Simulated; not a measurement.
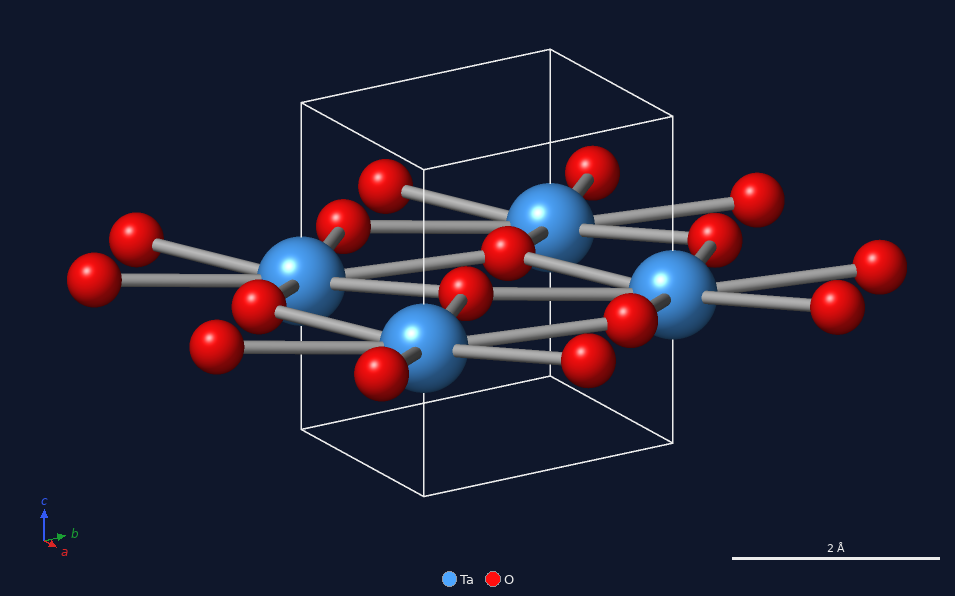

View slightly off an axis, drawn as a ball-and-stick model. One conventional unit cell is framed, with atoms on its boundary repeated. A few atoms beyond the faces are included. Cell: a = 3.66 Å, b = 3.66 Å, c = 3.22 Å, α = 90.00°, β = 90.00°, γ = 120.00°.

Its origin is a random cell made by a generator, so it need not be a real form of the compound. Earlier steps of the study may have refined or changed the cell and positions. The program was used for an electronic-structure calculation on it.

Question: Describe the crystal.

Answer: The solid is TaO₂. The lattice is primitive hexagonal and the space group P6mm (No. 183). Atoms per cell: 3 (1 Ta, 2 O). Ta is linked to six O at about 2.1 Å. About every O there are three Ta in a trigonal planar arrangement at about 2.1 Å. Some metal-metal contacts may not be counted. The contacts within bonding distance build TaO2 layers parallel to (001).

Run with DFT PBE, scalar-relativistic, plane waves, PAW and these settings: an energy cutoff of 420 eV, a 12×12×14 k-point grid, Gaussian smearing of 0.1 eV, no spin polarisation.

Question: Does it come out as a metal, or with a gap?

Answer: No gap: in this calculation bands cross the Fermi level.

Question: List the Bader charges.

Answer: Ta +2.24 e; O -1.12 e.

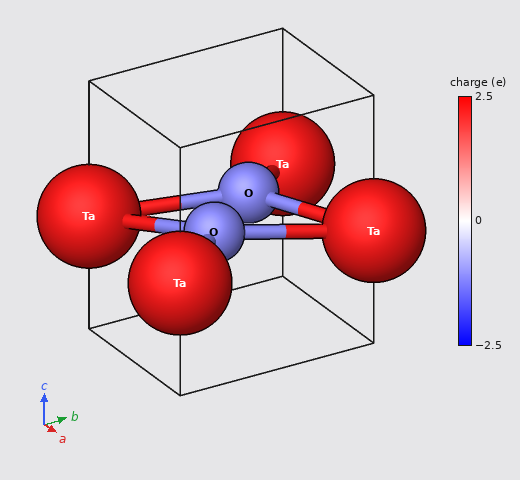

The atoms coloured by those charges. The run's cell of 3 atoms is drawn.

Question: Does the calculation find this structure at rest?

Answer: Yes. All forces vanish to within 0.01 eV/Å. The pressure is 0.0 GPa, close to zero.

Time and hardware: a run of the PBE single point behind this (3 atoms in its input) took 84 s (wall time) on one thread of Intel Xeon Platinum 8259CL (Skylake/Cascade Lake), with a peak memory of 0.44 GiB. Launch command: `dft run input.yaml --threads 1 --pin off --max-ram 2560MiB --backend cpu --events-out ev --progress --plain --runs-dir out`. The host was shared, and the program was a development build.
